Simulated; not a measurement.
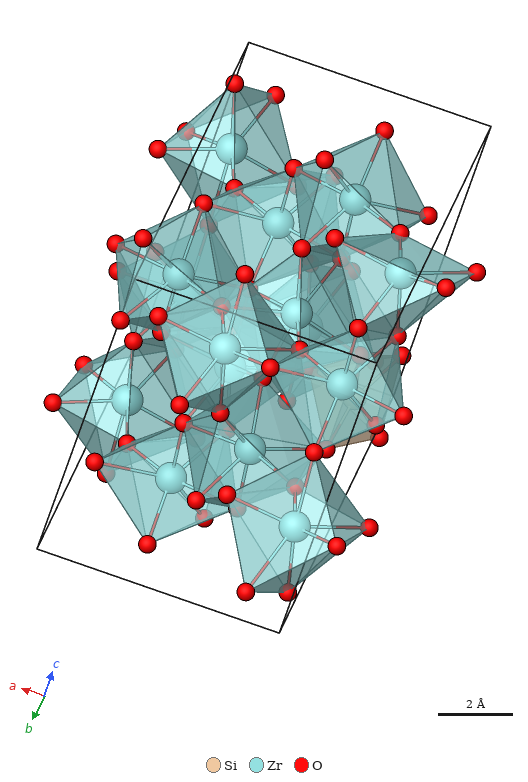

Fig. 1: The structure (polyhedral view of the cell of the calculation, seen at an oblique angle; polyhedra are completed across the faces of the cell).

## Run report: Zr15SiO32, field-gradient calculation (part 1 of 3)

System: Zr15SiO32 (defect cell, 48 atoms in the cell).
Method: DFT, r2SCAN, plane-wave PAW, default files, scalar-relativistic, no spin polarisation.

It belongs to a series of runs on one base structure; here: Si on a Zr site, charge +0, r2SCAN at the relaxed positions.

## Output
```
Zr: output.efg is read without spin–orbit coupling, which moves field gradients at and beside such atoms by some per cent and up to a factor of two; PAW files take it under magnetization.noncollinear and magnetization.spin_orbit
Engine: dft, aarch64-unknown-linux-gnu
Pseudopotentials: kind: paw
Pseudopotential: Si, paw, valence charge 4, recommended cutoff 500 eV (meta_gga), Si.paw
Pseudopotential: Zr, paw, valence charge 12, recommended cutoff 500 eV (meta_gga), Zr.paw
Pseudopotential: O, paw, valence charge 6, recommended cutoff 500 eV (meta_gga), O.paw
Functional definition: r2SCAN
  parameter k0 = 0.174
  parameter k1 = 0.065
  parameter a1 = 4.9479
  exchange = r2scan_x(k0 = k0, k1 = k1, a1 = a1)
  correlation = r2scan_c
Crystal: 48 atoms, lattice volume = 563.039 Å³
Basis set: ecut = 500 eV, 14331 PW (Γ), exchange–correlation on 288×256×288 points (64 copies of the dense FFT grid, shifted against one another)
Bands: 236, of which v1, the nominal top of the filled ones, is band 188 counted from 1 (187 counted from 0)
Symmetry: 1 space group operations
Space group: P1 (ITA 1), of the structure as read, at distance tolerance 8.3e-5 Å
k-points: 14 of 27 (time reversal used)
Non-local potential: Si, projectors of the file, l = 0: 2, l = 1: 2, l = 2: 2
Non-local potential: Zr, projectors of the file, l = 0: 3, l = 1: 2, l = 2: 2, l = 3: 2
Non-local potential: O, projectors of the file, l = 0: 2, l = 1: 2, l = 2: 1
PAW form: soft (Blöchl's): semilocal exchange-correlation on the pseudo side does not see the compensation charge
PAW frozen core: Si, regenerated for the run's functional (the file was generated under x = pbe(κ = 0.804, μ = 0.2195149727645171), c = pbe(β = 0.06672455060314922))
PAW frozen core: Zr, regenerated for the run's functional (the file was generated under x = pbe(κ = 0.804, μ = 0.2195149727645171), c = pbe(β = 0.06672455060314922))
PAW frozen core: O, regenerated for the run's functional (the file was generated under x = pbe(κ = 0.804, μ = 0.2195149727645171), c = pbe(β = 0.06672455060314922))
PAW one-centre angular grid: Si, 302 points (default); XC on 160 Gauss nodes
PAW one-centre angular grid: Zr, 590 points (default); XC on 160 Gauss nodes
PAW one-centre angular grid: O, 302 points (default); XC on 160 Gauss nodes
Initial density: superposition of atomic densities (neutral atoms: chi_scale 0, normalization atom), corrected by the library's trained network
Initial wavefunctions: pseudopotential atomic-orbital guess
Functional: x = r2scan, c = r2scan; τ floored in thin density (d = 2e-4 eV/Å³)
SCF iter   1: F=—  HF=-81850.182258 eV  |F-HF|=—  |Δ(HF+E_count)|=         —  Δρ=1.40e-2  dr2=1.35e0  dr2_τ=2.95e0  ethr=1.77e-3  ⟨swp⟩=6.0  Hψ=11125  notcnv=0  defer=439
preconditioner: auto → Resta (q_TF=auto, 2.551 Å⁻¹)  ε∞=3.7  [insulator: Δε(μ)=4.555 eV  Ē_g=17.652 eV  σ=0.010 eV  W_gap=1.00  n_scr=160 (ndim 8)  ℏωp=29.1 eV  f_vac=0.027  D(μ)=0.00/eV (n_scr^D=0)  ε∞_Penn≈3.7]
SCF iter   2: F=—  HF=-81851.110069 eV  |F-HF|=—  |Δ(HF+E_count)|=   9.28e-1  Δρ=6.58e-3  dr2=1.06e-1  dr2_τ=5.15e-2  ethr=3.59e-4  ⟨swp⟩=2.0  Hψ=5693  notcnv=0  defer=565
SCF iter   3: F=—  HF=-81851.108224 eV  |F-HF|=—  |Δ(HF+E_count)|=   1.84e-3  Δρ=2.77e-3  dr2=2.37e-2  dr2_τ=2.94e-3  ethr=2.82e-5  ⟨swp⟩=3.1  Hψ=5482  notcnv=0  defer=565
SCF iter   4: F=—  HF=-81851.108619 eV  |F-HF|=—  |Δ(HF+E_count)|=   3.95e-4  Δρ=5.18e-4  dr2=9.89e-4  dr2_τ=1.97e-4  ethr=6.29e-6  ⟨swp⟩=2.9  Hψ=4965  notcnv=0  defer=565
SCF iter   5: F=—  HF=-81851.108773 eV  |F-HF|=—  |Δ(HF+E_count)|=   1.54e-4  Δρ=2.28e-4  dr2=2.38e-4  dr2_τ=4.43e-5  ethr=2.63e-7  ⟨swp⟩=2.0  Hψ=4531  notcnv=0  defer=565
SCF iter   6: F=—  HF=-81851.108768 eV  |F-HF|=—  |Δ(HF+E_count)|=   5.11e-6  Δρ=5.34e-5  dr2=1.41e-5  dr2_τ=1.48e-6  ethr=6.34e-8  ⟨swp⟩=2.0  Hψ=4531  notcnv=0  defer=565
SCF iter   7: F=—  HF=-81851.109372 eV  |F-HF|=—  |Δ(HF+E_count)|=   6.04e-4  Δρ=2.83e-5  dr2=4.05e-6  dr2_τ=4.53e-7  ethr=3.74e-9  ⟨swp⟩=2.0  Hψ=5897  notcnv=0  defer=565
SCF iter   8: F=—  HF=-81851.109371 eV  |F-HF|=—  |Δ(HF+E_count)|=   5.82e-7  Δρ=1.04e-5  dr2=6.18e-7  dr2_τ=4.30e-8  ethr=1.08e-9  ⟨swp⟩=2.0  Hψ=4531  notcnv=0  defer=565
SCF iter   9: F=-81851.109371 eV  HF=-81851.109371 eV  |F-HF|=1.26e-8  |Δ(HF+E_count)|=   3.62e-8  Δρ=2.18e-6  dr2=2.52e-8  dr2_τ=2.74e-9  ethr=2.66e-11  ⟨swp⟩=16.9  Hψ=24568  notcnv=0
SCF 1 converged in 9 iterations: F = -81851.109371 eV  dr2 = 2.52e-8
  greatest PAW one-centre occupation: 0.991 electrons in one spin orbital (limit 2), on the Zr atom at site 12 (counted from 0), in its partial waves of l = 1
```

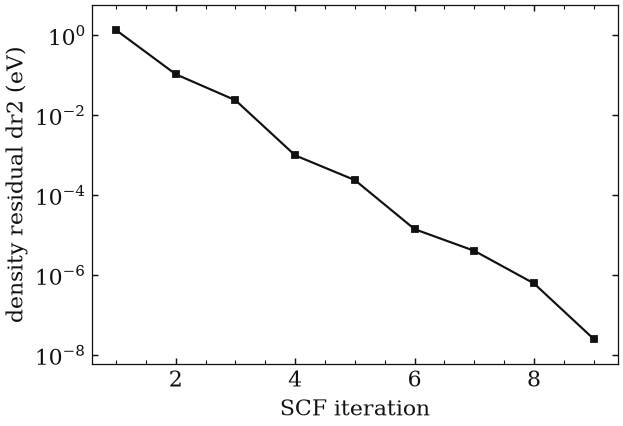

Fig. 2: Convergence of the self-consistent field: density residual dr2 against the SCF iteration. The residual falls at every step.

```
SCF converged after 9 iterations
Free energy (F): -81851.109371 eV
Harris-Foulkes:  -81851.109371 eV  (|F-HF|=1.26e-8)
Internal energy: -81851.109371 eV  (E = F + TS)
E sigma→0 (E₀):  -81851.109371 eV
Fermi energy:    11.937717 eV
--- Per-component energies (eV) ---
  E_band       = -1751.922338
  E_kinetic    = 10730.332766
  E_local      = -20078.922198  (includes V_loc(G=0)·N_el)
  E_nonlocal   = 2659.032987
  E_hartree    = 6777.142705
  E_xc         = -4777.440124
  E_vxc        = -6653.281873  (∫ρ·V_xc dr)
  E_paw        = -50183.823192  (= ΣΔE_a)
  E_vpaw       = -2369.727473  (= ΣTr[D̂ρ^β])
  E_aug_tail   = 0.032985  (compensation charges beyond the density's cutoff)
  E_vtau       = 406.325580  (kinetic-family band-sum trace: ∫τ·v_τ [+ j·A + Jᵃ·Aᵃ] dr)
  E_ewald      = -26973.895631
  E_core_change = -3.569667  (= ΣΔE_core)
  E_smearing   = -0.000000  (= −TS)
  E_closure    = 0.000000  (closes the sum)
  Σ components = -81851.109371   (vs F -81851.109371, Δ=0.00e0)
--- Forces (eV/Å), atoms counted from 1 ---
  atom   1  Si    -0.15020996     0.09828756     0.02641458
  atom   2  Zr    -0.02691245    -0.03511596    -0.04478947
  atom   3  Zr    -0.05337206    -0.03649872    -0.03897449
  atom   4  Zr    -0.06954069    -0.04054558    -0.03537177
  atom   5  Zr     0.03610295    -0.04238773     0.06449633
  atom   6  Zr     0.03270843    -0.05198347     0.03447264
  atom   7  Zr     0.07078167    -0.01253785     0.01045597
  atom   8  Zr     0.01756497     0.01198824     0.03472586
  atom   9  Zr     0.08926399     0.00809288     0.04454460
  atom  10  Zr     0.07236031     0.01282597     0.03702851
  atom  11  Zr     0.05557118     0.04844906     0.02135552
  atom  12  Zr     0.03238681     0.01847486     0.03361113
  atom  13  Zr    -0.01541060     0.01404783    -0.03091548
  atom  14  Zr    -0.05193244     0.02131169    -0.02793930
  atom  15  Zr    -0.05832586     0.02131349    -0.01447507
  atom  16  Zr    -0.04727842     0.05739741    -0.01668456
  atom  17  O      0.04232713     0.00962212    -0.00052100
  atom  18  O      0.04045766     0.00747954    -0.00684939
  atom  19  O     -0.06958878     0.10675318    -0.13233284
  atom  20  O      0.03053439    -0.00104863     0.00640443
  atom  21  O     -0.18369823    -0.08989389     0.05726631
  atom  22  O     -0.03931131     0.00470254    -0.00804021
  atom  23  O     -0.05190173    -0.01445277     0.00048093
  atom  24  O     -0.03694282    -0.00630787     0.00398444
  atom  25  O     -0.04939384     0.01270824     0.01300094
  atom  26  O     -0.04700628    -0.00593611     0.00253949
  atom  27  O     -0.05321463     0.00941811     0.00014720
  atom  28  O     -0.04059536    -0.00392051    -0.00145760
  atom  29  O      0.03328474     0.00895576    -0.00135842
  atom  30  O      0.03412531     0.00095927    -0.00151357
  atom  31  O      0.03631122    -0.00984782    -0.02116422
  atom  32  O      0.06861161    -0.05026605    -0.04926110
  atom  33  O      0.15380490    -0.18508792    -0.11109043
  atom  34  O      0.03781863    -0.00210910     0.03506313
  atom  35  O      0.02141326     0.01567502     0.03963473
  atom  36  O      0.03976540     0.00491876     0.04532728
  atom  37  O     -0.02980398     0.03137699    -0.03641038
  atom  38  O      0.15392330     0.15241024    -0.01389274
  atom  39  O     -0.03690935     0.02138430    -0.02893851
  atom  40  O     -0.02336295     0.00561792    -0.01495114
  atom  41  O     -0.03632256    -0.01316627    -0.02776422
  atom  42  O     -0.02603091    -0.01450827    -0.03417598
  atom  43  O     -0.03444457     0.00005282    -0.02477401
  atom  44  O     -0.02573105    -0.02596954    -0.03093830
  atom  45  O      0.02471832    -0.00433997     0.03219193
  atom  46  O      0.06577909    -0.05167293     0.13824934
  atom  47  O      0.04578734    -0.00196496     0.03346629
  atom  48  O      0.02187855    -0.00465586     0.03974815
  max |Σ_I F_I| component: 4.03e-5 eV/Å
--- Stress (GPa, compression-positive) ---
       -2.013845       1.263640      -0.377884
        1.263639      -2.277093       0.941707
       -0.377886       0.941707       0.998521
  P = ⅓ Tr σ = -1.0975 GPa (-10.975 kbar)
--- PAW observables at the nuclei: V_zz in 10²¹ V/m², potentials from the cell's mean, atoms counted from 1 ---
  atom   1  Si V_zz =    +2.174696   η = 0.5040   by run symmetry: allowed
            electrostatic potential = -1360.273302 V   contact ρ = 12779.843918 e/Å³
  atom   2  Zr V_zz =    +8.769791   η = 0.1443   by run symmetry: allowed   C_q = -37.3213 MHz
            electrostatic potential = -5924.274570 V   contact ρ = 490169.183850 e/Å³
  atom   3  Zr V_zz =    +6.571550   η = 0.4890   by run symmetry: allowed   C_q = -27.9663 MHz
            electrostatic potential = -5924.281750 V   contact ρ = 490169.629857 e/Å³
  atom   4  Zr V_zz =    +6.176837   η = 0.1639   by run symmetry: allowed   C_q = -26.2865 MHz
            electrostatic potential = -5924.213860 V   contact ρ = 490169.182526 e/Å³
  atom   5  Zr V_zz =    +7.697669   η = 0.7951   by run symmetry: allowed   C_q = -32.7587 MHz
            electrostatic potential = -5924.282955 V   contact ρ = 490168.853165 e/Å³
  atom   6  Zr V_zz =   +10.408357   η = 0.5973   by run symmetry: allowed   C_q = -44.2944 MHz
            electrostatic potential = -5924.027598 V   contact ρ = 490168.359522 e/Å³
  atom   7  Zr V_zz =    +8.209017   η = 0.2560   by run symmetry: allowed   C_q = -34.9348 MHz
            electrostatic potential = -5924.155022 V   contact ρ = 490168.705535 e/Å³
  atom   8  Zr V_zz =    -9.405922   η = 0.3882   by run symmetry: allowed   C_q = +40.0284 MHz
            electrostatic potential = -5923.903861 V   contact ρ = 490168.330645 e/Å³
  atom   9  Zr V_zz =    +6.811416   η = 0.7426   by run symmetry: allowed   C_q = -28.9871 MHz
            electrostatic potential = -5924.173159 V   contact ρ = 490168.846522 e/Å³
  atom  10  Zr V_zz =    +4.381707   η = 0.4779   by run symmetry: allowed   C_q = -18.6471 MHz
            electrostatic potential = -5924.243369 V   contact ρ = 490169.404307 e/Å³
  atom  11  Zr V_zz =   -10.225723   η = 0.7366   by run symmetry: allowed   C_q = +43.5172 MHz
            electrostatic potential = -5924.344964 V   contact ρ = 490168.816670 e/Å³
  atom  12  Zr V_zz =    +9.885474   η = 0.0426   by run symmetry: allowed   C_q = -42.0692 MHz
            electrostatic potential = -5924.131146 V   contact ρ = 490168.600516 e/Å³
  atom  13  Zr V_zz =    -9.156058   η = 0.7804   by run symmetry: allowed   C_q = +38.9651 MHz
            electrostatic potential = -5924.341057 V   contact ρ = 490168.919679 e/Å³
  atom  14  Zr V_zz =    -6.257555   η = 0.7272   by run symmetry: allowed   C_q = +26.6300 MHz
            electrostatic potential = -5924.028257 V   contact ρ = 490169.396789 e/Å³
  atom  15  Zr V_zz =   +12.879299   η = 0.1959   by run symmetry: allowed   C_q = -54.8099 MHz
            electrostatic potential = -5924.199308 V   contact ρ = 490169.561512 e/Å³
  atom  16  Zr V_zz =    +7.042704   η = 0.9097   by run symmetry: allowed   C_q = -29.9714 MHz
            electrostatic potential = -5924.393675 V   contact ρ = 490169.268727 e/Å³
  atom  17  O  V_zz =    +1.408566   η = 0.1557   by run symmetry: allowed   C_q = -0.8712 MHz
            electrostatic potential = -627.088757 V   contact ρ = 2151.428754 e/Å³
  atom  18  O  V_zz =    +1.350617   η = 0.4114   by run symmetry: allowed   C_q = -0.8354 MHz
            electrostatic potential = -627.046506 V   contact ρ = 2151.427190 e/Å³
  atom  19  O  V_zz =    +7.620627   η = 0.0575   by run symmetry: allowed   C_q = -4.7135 MHz
            electrostatic potential = -627.043555 V   contact ρ = 2151.281552 e/Å³
  atom  20  O  V_zz =    +1.046277   η = 0.6359   by run symmetry: allowed   C_q = -0.6471 MHz
            electrostatic potential = -627.028108 V   contact ρ = 2151.384542 e/Å³
  atom  21  O  V_zz =    +6.184903   η = 0.3525   by run symmetry: allowed   C_q = -3.8255 MHz
            electrostatic potential = -627.133138 V   contact ρ = 2151.407359 e/Å³
  atom  22  O  V_zz =    -1.675256   η = 0.6174   by run symmetry: allowed   C_q = +1.0362 MHz
            electrostatic potential = -627.141696 V   contact ρ = 2151.454954 e/Å³
  atom  23  O  V_zz =    +1.265321   η = 0.8184   by run symmetry: allowed   C_q = -0.7826 MHz
            electrostatic potential = -627.101139 V   contact ρ = 2151.432979 e/Å³
  atom  24  O  V_zz =    +1.307832   η = 0.8223   by run symmetry: allowed   C_q = -0.8089 MHz
            electrostatic potential = -626.979242 V   contact ρ = 2151.356436 e/Å³
  atom  25  O  V_zz =    -3.889656   η = 0.2438   by run symmetry: allowed   C_q = +2.4058 MHz
            electrostatic potential = -627.728015 V   contact ρ = 2151.724825 e/Å³
  atom  26  O  V_zz =    +1.436114   η = 0.4874   by run symmetry: allowed   C_q = -0.8883 MHz
            electrostatic potential = -627.019243 V   contact ρ = 2151.589423 e/Å³
  atom  27  O  V_zz =    +1.639344   η = 0.8984   by run symmetry: allowed   C_q = -1.0140 MHz
            electrostatic potential = -626.959392 V   contact ρ = 2151.471220 e/Å³
  atom  28  O  V_zz =    +1.337793   η = 0.6001   by run symmetry: allowed   C_q = -0.8275 MHz
            electrostatic potential = -627.064578 V   contact ρ = 2151.406214 e/Å³
  atom  29  O  V_zz =    +1.269616   η = 0.4911   by run symmetry: allowed   C_q = -0.7853 MHz
            electrostatic potential = -626.842624 V   contact ρ = 2151.308987 e/Å³
  atom  30  O  V_zz =    +1.636350   η = 0.1346   by run symmetry: allowed   C_q = -1.0121 MHz
            electrostatic potential = -626.959530 V   contact ρ = 2151.411505 e/Å³
  atom  31  O  V_zz =    +1.050085   η = 0.1179   by run symmetry: allowed   C_q = -0.6495 MHz
            electrostatic potential = -627.117461 V   contact ρ = 2151.512466 e/Å³
  atom  32  O  V_zz =    +1.796401   η = 0.3505   by run symmetry: allowed   C_q = -1.1111 MHz
            electrostatic potential = -627.307160 V   contact ρ = 2151.999650 e/Å³
  atom  33  O  V_zz =    +7.384630   η = 0.4390   by run symmetry: allowed   C_q = -4.5676 MHz
            electrostatic potential = -627.266130 V   contact ρ = 2150.443333 e/Å³
  atom  34  O  V_zz =    +1.151974   η = 0.4819   by run symmetry: allowed   C_q = -0.7125 MHz
            electrostatic potential = -627.554330 V   contact ρ = 2151.738678 e/Å³
  atom  35  O  V_zz =    +1.028784   η = 0.1643   by run symmetry: allowed   C_q = -0.6363 MHz
            electrostatic potential = -627.389322 V   contact ρ = 2151.710050 e/Å³
  atom  36  O  V_zz =    +1.261719   η = 0.4886   by run symmetry: allowed   C_q = -0.7804 MHz
            electrostatic potential = -627.511083 V   contact ρ = 2151.712641 e/Å³
  atom  37  O  V_zz =    +1.272604   η = 0.4542   by run symmetry: allowed   C_q = -0.7871 MHz
            electrostatic potential = -627.687877 V   contact ρ = 2151.728272 e/Å³
  atom  38  O  V_zz =    +6.386150   η = 0.2088   by run symmetry: allowed   C_q = -3.9500 MHz
            electrostatic potential = -627.318349 V   contact ρ = 2150.918578 e/Å³
  atom  39  O  V_zz =    +0.902008   η = 0.8696   by run symmetry: allowed   C_q = -0.5579 MHz
            electrostatic potential = -627.471249 V   contact ρ = 2151.725638 e/Å³
  atom  40  O  V_zz =    -0.966203   η = 0.9861   by run symmetry: allowed   C_q = +0.5976 MHz
            electrostatic potential = -627.545601 V   contact ρ = 2151.762937 e/Å³
  atom  41  O  V_zz =    +1.340399   η = 0.8781   by run symmetry: allowed   C_q = -0.8291 MHz
            electrostatic potential = -627.653329 V   contact ρ = 2151.802254 e/Å³
  atom  42  O  V_zz =    +0.982832   η = 0.6121   by run symmetry: allowed   C_q = -0.6079 MHz
            electrostatic potential = -627.449497 V   contact ρ = 2151.701316 e/Å³
  atom  43  O  V_zz =    +1.458721   η = 0.6470   by run symmetry: allowed   C_q = -0.9023 MHz
            electrostatic potential = -627.419315 V   contact ρ = 2151.672849 e/Å³
  atom  44  O  V_zz =    +2.097626   η = 0.7075   by run symmetry: allowed   C_q = -1.2974 MHz
            electrostatic potential = -627.465424 V   contact ρ = 2151.653905 e/Å³
  atom  45  O  V_zz =    +1.182035   η = 0.6689   by run symmetry: allowed   C_q = -0.7311 MHz
            electrostatic potential = -627.548270 V   contact ρ = 2151.683787 e/Å³
  atom  46  O  V_zz =    +3.744127   η = 0.3419   by run symmetry: allowed   C_q = -2.3158 MHz
            electrostatic potential = -627.291550 V   contact ρ = 2151.353856 e/Å³
  atom  47  O  V_zz =    +1.446398   η = 0.2198   by run symmetry: allowed   C_q = -0.8946 MHz
            electrostatic potential = -627.342865 V   contact ρ = 2151.736729 e/Å³
  atom  48  O  V_zz =    -1.008085   η = 0.8891   by run symmetry: allowed   C_q = +0.6235 MHz
            electrostatic potential = -627.563603 V   contact ρ = 2151.689809 e/Å³
--- Band table (eV; the first three rows and the last of 14) ---
```

Time and hardware: the run behind this (48 atoms in its input) took 3.3 min of wall time on 4 threads of Arm Neoverse V2, with a peak memory of 5.1 GiB. The command was `dft run input.yaml --threads 4 --pin off --max-ram 8192MiB --backend cpu --events-out ev --progress --plain --runs-dir out`. The host was shared, and the program was a development build.
